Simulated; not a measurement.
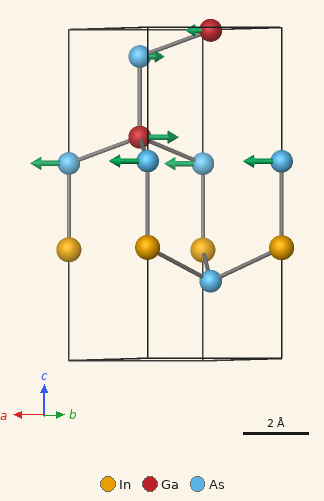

Normal modes of a crystal of InGa2As3 (a generated structure), space group P3m1 (No. 156), at the zone centre. The optical levels lie at 44 (×2), 54 (×2), 134, 146, 212, 218 (×2), 225 (×2), 231 (×2), 239, 242 cm⁻¹. One mode is drawn. The green arrows are the displacements of the atoms (eigenvector over the root of the mass), of arbitrary overall length and sign. A ball-and-stick model of the cell of the calculation, seen from a free direction.

Theory: DFT PBE, scalar-relativistic, plane waves, PAW. Settings: plane-wave cutoff 420 eV; k-point mesh 12 × 12 × 4; occupations fermi dirac; smearing width 0.15 eV; no spin polarisation.

The frequencies depend somewhat on the k-mesh and the smearing.

Question: Which of these frequencies is the drawn mode's?

Answer: The level at 225 cm⁻¹. This is the E mode (doubly degenerate; one member of the set is drawn), optical level 7 of 10, counted from below, infrared- and Raman-active by symmetry. The In and As (1b) atoms hardly move; the Ga (1c) and As (1c) sublattices move against the As (1a) and Ga (1b) sublattices, along a; it stretches the As–Ga bonds (2.53 Å); the kinetic energy is shared as As 51 %, Ga 49 %. In this calculation the crystal has no gap, so free carriers would screen its infrared response.

The PBE phonon run behind this took 20 min (wall time) on 4 threads of Arm Neoverse V2, with a peak memory of 3.4 GiB. The command was `dft run input.yaml --threads 4 --pin off --max-ram 8192MiB --backend cpu --events-out ev --progress --plain --runs-dir out`. The host was shared, and the program was a development build.
